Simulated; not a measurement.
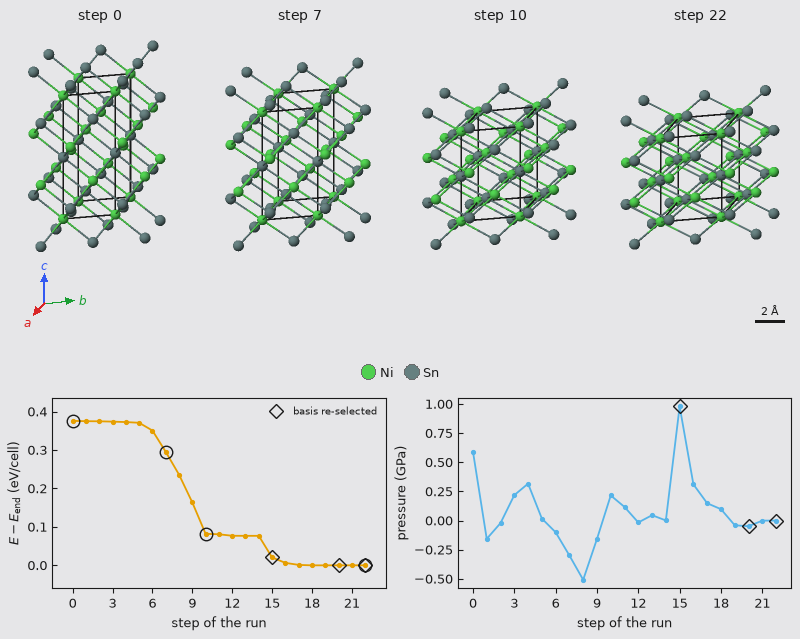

Frames of a relaxation of crystalline NiSn (a generated structure, set up in Fm-3m), marked on the history of the run. A ball-and-stick model of the cell of the calculation, seen from a free direction.

All numbers below come from DFT PBE, scalar-relativistic, plane waves, PAW.

Input file:
```yaml
crystal:
  lattice:
    - [3.718265, 0.0, 0.0]
    - [-1.859132, 3.220112, 0.0]
    - [0.0, 0.0, 9.107852]
  atoms:
    - { symbol: Ni, position: [0.0, 0.0, 0.0] }
    - { symbol: Sn, position: [0.66666667, 0.33333333, 0.16666667] }
    - { symbol: Ni, position: [0.33333333, 0.66666667, 0.33333333] }
    - { symbol: Sn, position: [0.0, 0.0, 0.5] }
    - { symbol: Ni, position: [0.66666667, 0.33333333, 0.66666667] }
    - { symbol: Sn, position: [0.33333333, 0.66666667, 0.83333333] }
basis:
  ecutwfc: 420
kpoints:
  mp_grid: { grid: [12, 12, 4] }
hamiltonian:
  xc: pbe
scf:
  occupations: { method: gaussian, width: 0.1 }
output:
  forces: true
  stress: true
  eigenvalues: true
  write_density: true
  write_potential: true
  elf: true
  volumetric_format: npy
relax:
  adjacent_minimum: "off"
  f_tol: 0.005
  max_steps: 80
  cell: { stress_tol: 0.05 }
```

Run as
```bash
dft run input.yaml --threads 2 --pin off --max-ram 5120MiB --backend cpu --events-out ev --progress --plain --runs-dir out
```

Q: Describe the path.

A: The atoms keep their places relative to the cell (all moves are under 0.005 Å). The volume changes by −7.9 %, with a = b 3.718 → 4.341 Å (+16.8 %), c 9.108 → 6.156 Å (−32.4 %). Near-neighbour distances that change, for instance: Ni1–Sn2 2.629 → 2.708 Å. Bond angles that change, for instance: Ni1–Sn2–Ni3 90.0° → 73.5°, Sn2–Ni1–Sn2 90.0° → 106.5°, Ni1–Sn2–Ni1 90.0° → 106.5°. The space group (tolerance 0.01 Å) goes from Fm-3m (No. 225) to R-3m (No. 166). Over 19 accepted moves (22 points after the start) the energy falls by 0.376 eV per cell of the calculation. All forces vanish by symmetry, so only the cell relaxes. Pressure: 0.59 GPa at the start and 0.00 GPa at the end. At 3 points the geometry stayed and the basis and grid were re-selected for the new cell (energy shift of 56.2 meV per cell of the calculation at most each time). Energy changes below include the shifts from bases selected anew. From step 0 to 7: volume −0.7 %, energy −80.4 meV per cell of the calculation. From step 7 to 10: volume −6.1 %, energy −0.213 eV per cell of the calculation. From step 10 to 22: volume −1.2 %, energy −82.0 meV per cell of the calculation.

```
step  E − E(0), meV/atom  pressure, GPa  volume, Å³/atom                      note
   0                0.00           0.59           18.175                          
   1               -0.14          -0.16           18.318                          
   2               -0.19          -0.02           18.292                          
   3               -0.33           0.22           18.244                          
   4               -0.52           0.32           18.222                          
   5               -0.83           0.02           18.271                          
   6               -4.19          -0.10           18.190                          
   7              -13.40          -0.30           18.045                          
   8              -23.31          -0.51           17.811                          
   9              -35.38          -0.16           17.397                          
  10              -48.98           0.22           16.948                          
  11              -49.18           0.12           16.726                          
  12              -49.83          -0.02           16.837                          
  13              -49.86           0.05           16.860                          
  14              -49.86           0.00           16.863                          
  15              -59.24           0.98           16.863  same geometry, new basis
  16              -61.59           0.31           16.854                          
  17              -62.47           0.15           16.781                          
  18              -62.67           0.10           16.726                          
  19              -62.66          -0.04           16.755                          
  20              -62.65          -0.05           16.755  same geometry, new basis
  21              -62.65           0.00           16.747                          
  22              -62.65           0.00           16.747  same geometry, new basis
```

Run time: a run of the PBE cell relaxation behind this (6 atoms in its input) took 2.2 min on 2 threads of AMD EPYC 9R45 (Zen 5), with a peak memory of 0.7 GiB. The host was shared with other jobs. The program was a development build.
